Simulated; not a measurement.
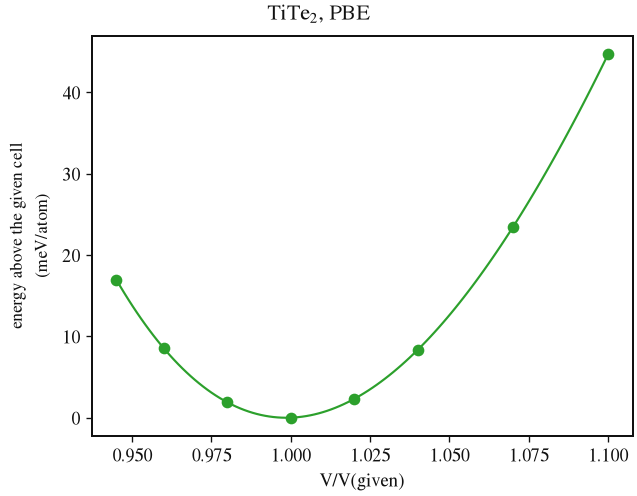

The picture above shows the energy above the given cell against V/V(given) for TiTe₂, space group Fm-3m (No. 225) (cell built by us, not taken from a database).

Structure:
```yaml
crystal:
  lattice:
    - [0.00000, 3.44286, 3.44286]
    - [3.44286, 0.00000, 3.44286]
    - [3.44286, 3.44286, 0.00000]
  atoms:
    - { symbol: Ti, position: [0.00000, 0.00000, 0.00000] }
    - { symbol: Te, position: [0.25000, 0.25000, 0.25000] }
    - { symbol: Te, position: [0.75000, 0.75000, 0.75000] }
```

Method: plane-wave density functional theory, PAW datasets, Gaussian smearing 0.05 eV: equation of state, the given cell scaled in volume with shape and atoms relaxed at each volume (as far as symmetry leaves them free); third-order Birch-Murnaghan fit. Level: PBE, no spin polarisation.

PAW set soft_2; wave cutoff 420 eV; k mesh 10×10×10.

V(given) is 27.21 Å³/atom.

From this curve and the settings, what does the calculation give for the pressure at the same points?

The pressure falls from 3.958 GPa at V/V(given) 0.945 to −4.754 GPa at 1.100, and changes sign near 0.999.

| V/V(given) | pressure (GPa) |
| --- | --- |
| 0.945 | 3.958 |
| 0.960 | 2.727 |
| 0.980 | 1.250 |
| 1.000 | −0.063 |
| 1.020 | −1.235 |
| 1.040 | −2.268 |
| 1.070 | −3.603 |
| 1.100 | −4.754 |

Run times: 8 of the runs behind this (PBE single point; inputs of 3 atoms) took 3 to 21 s of wall time each (median 3.5 s), on 2 threads of Arm Neoverse V2. Launch command: `dft run input.yaml --threads 2 --pin off --max-ram 2662MiB --backend cpu --events-out ev --progress --plain --runs-dir out`. The hosts were shared with other jobs. The program was a development build.
